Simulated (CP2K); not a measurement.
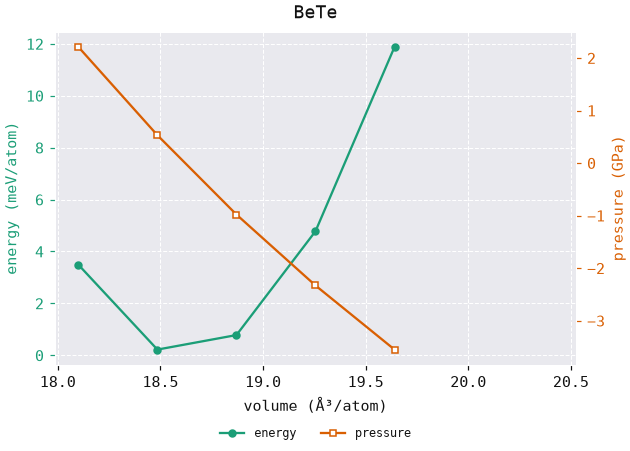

The figure shows the energy and pressure against volume for BeTe, space group Fm-3m (No. 225) (cell built by us, not taken from a database).

Cell as given: a = 3.791 Å, b = 3.791 Å, c = 3.791 Å, α = 60.00°, β = 60.00°, γ = 60.00°; 2 atoms.

Computed with CP2K 2026.2: DFT in Gaussian orbitals with a plane-wave density, no spin polarisation; energies at scaled volumes of the given cell, shape and fractions fixed, counted from the fit's minimum, third-order Birch-Murnaghan fit. Level: LDA.

k mesh 9×9×9; occupations Fermi–Dirac; smearing width 0.0259 eV; potentials GTH PADE with UZH TZVP basis; density cutoff 11560 eV; program settings ngrids 5, basis sets Be TZVP-MOLOPT-PBE-GTH-q4, basis sets Te TZVP-MOLOPT-PBE-GTH-q6, cutoff ry 850 Ry, rel cutoff ry 60 Ry.

The points at volume 20.03 Å³/atom and 20.41 Å³/atom are left out of the plot. What values does the calculation give there?

| volume (Å³/atom) | energy (meV/atom) | pressure (GPa) |
| --- | --- | --- |
| 20.03 | 21.78 | −4.65 |
| 20.41 | 34.17 | −5.64 |

Run time: the LDA equation of state behind this (2 atoms in its input) took 83 s on one thread of Arm Neoverse V2. The host was shared with other jobs, which can slow a run.
